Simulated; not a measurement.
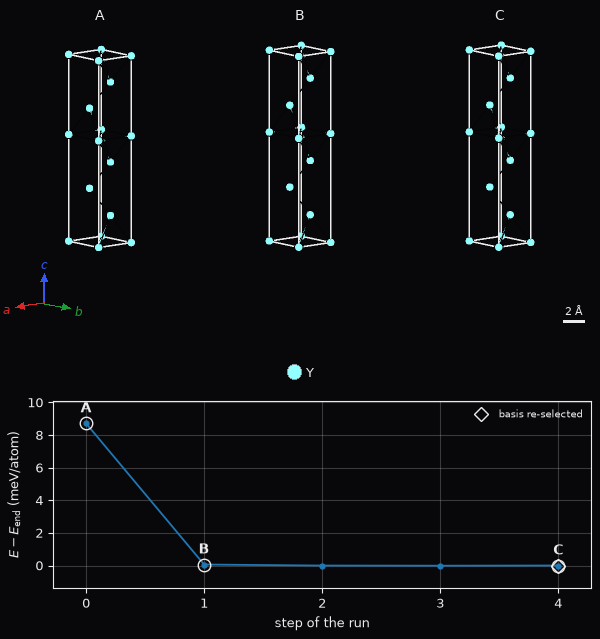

Frames of a relaxation of a crystal of Y (a generated structure, set up in P-3m1), marked on the history of the run. The picture is a ball-and-stick view of the cell of the calculation, seen from a free direction.

Case: stacking ABCBACB.

Computed with DFT PBEsol, scalar-relativistic, plane waves, PAW.

Input
```yaml
crystal:
  lattice:
    - [3.5990649428, 0.0, 0.0]
    - [-1.7995324714, 3.1168816703, 0.0]
    - [0.0, 0.0, 19.5356747097]
  atoms:
    - { symbol: "Y", position: [0.0, 0.0, 0.0] }
    - { symbol: "Y", position: [0.3333333333, 0.6666666667, 0.1428571429] }
    - { symbol: "Y", position: [0.6666666667, 0.3333333333, 0.2857142857] }
    - { symbol: "Y", position: [0.3333333333, 0.6666666667, 0.4285714286] }
    - { symbol: "Y", position: [0.0, 0.0, 0.5714285714] }
    - { symbol: "Y", position: [0.6666666667, 0.3333333333, 0.7142857143] }
    - { symbol: "Y", position: [0.3333333333, 0.6666666667, 0.8571428571] }
basis:
  ecutwfc: 420
kpoints:
  mp_grid: { grid: [15, 15, 3] }
hamiltonian:
  xc: pbesol
scf:
  occupations: { method: gaussian, width: 0.1 }
output:
  forces: true
  stress: true
  eigenvalues: true
  populations: true
relax:
  adjacent_minimum: "off"
  f_tol: 0.01
  max_steps: 45
  cell: { stress_tol: 0.05 }
```

Launched with:
```bash
dft run input.yaml --threads 1 --pin off --max-ram 2560MiB --backend cpu --events-out ev --progress --plain --runs-dir out
```

Describe the path.

Answer. The largest moves relative to the cell, 0.021 Å, are those of Y4 and Y7. Y7 goes along +c. The drawn cell changes as follows: a = b 3.599 → 3.530 Å (−1.9 %), c 19.536 → 19.984 Å (+2.3 %); the volume changes by −1.6 %. Near-neighbour distances that change, for instance: Y1–Y1 3.599 → 3.530 Å, Y4–Y5 3.479 → 3.522 Å, Y5–Y6 3.479 → 3.514 Å, Y1–Y2 3.479 → 3.500 Å. The space group stays P-3m1 (No. 164). The energy falls by 8.7 meV per atom in 3 accepted moves (4 points after the start). Largest force component: 0.068 eV/Å at the start, 0.0012 eV/Å at the end. Pressure: −0.59 GPa at the start and 0.00 GPa at the end. The SCF was repeated once at an unchanged geometry on a basis and grid sized afresh for the cell, which shifted the energy by less than 0.05 meV per atom at most. Cost: 3.1 min on 1 thread of Arm Neoverse V2, with other jobs on the host, peak memory 0.77 GiB. Energy changes below include the shifts from bases selected anew. From step 0 to 1: Y atoms move most (0.03 Å), volume −1.7 %, energy −8.7 meV per atom. From step 1 to 4: energy −0.1 meV per atom.
